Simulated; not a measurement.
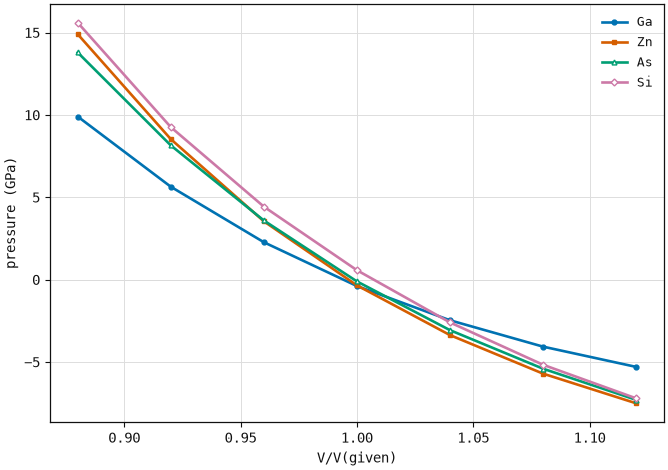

**Figure.** Pressure against V/V(given), with one curve for each element, for As, Ga, Si and Zn (all in space group Fm-3m (No. 225)).

Settings that differ: Ga: k mesh 15×15×15; Zn: k mesh 16×16×16; As: k mesh 14×14×14; Si: k mesh 16×16×16; V(given) differs: Ga 17.92 Å³/atom, Zn 14.36 Å³/atom, As 19.11 Å³/atom, Si 13.73 Å³/atom.

The fitted equilibrium volumes, smallest first, are Si 13.81, Zn 14.28, Ga 17.78, As 19.06 Å³/atom. The fitted bulk moduli, smallest first, are Ga 61.6, As 82.9, Si 86.2, Zn 87.8 GPa. For Ga, the pressure falls from 9.90 GPa at V/V(given) 0.88 to −5.30 GPa at 1.12, and changes sign near 0.99. For Zn, the pressure falls from 14.90 GPa at V/V(given) 0.88 to −7.51 GPa at 1.12, and changes sign near 1.00. For As, the pressure falls from 13.79 GPa at V/V(given) 0.88 to −7.30 GPa at 1.12, and changes sign near 1.00.

Method: plane-wave DFT, scalar-relativistic PAW made under PBE with cores redone for the functional, no dispersion; the given relaxed cell is scaled uniformly, energy at zero smearing counts from the unscaled cell, pressure at the given Fermi-Dirac smearing is positive in compression. Level: r2SCAN, no spin polarisation.

- wave cutoff: 500 eV
- smearing width: 0.1 eV

Cost: 28 timed runs behind this (r2SCAN equation of state) needed 2.5 to 9.4 s of wall time each (median 5.5 s), on one thread of Intel Xeon Platinum 8259CL (Skylake/Cascade Lake). Launch command: `dft run input.yaml --threads 1 --pin off --max-ram 3584MiB --backend cpu --events-out ev --progress --plain --runs-dir out`. The hosts were shared, and the program was a development build.
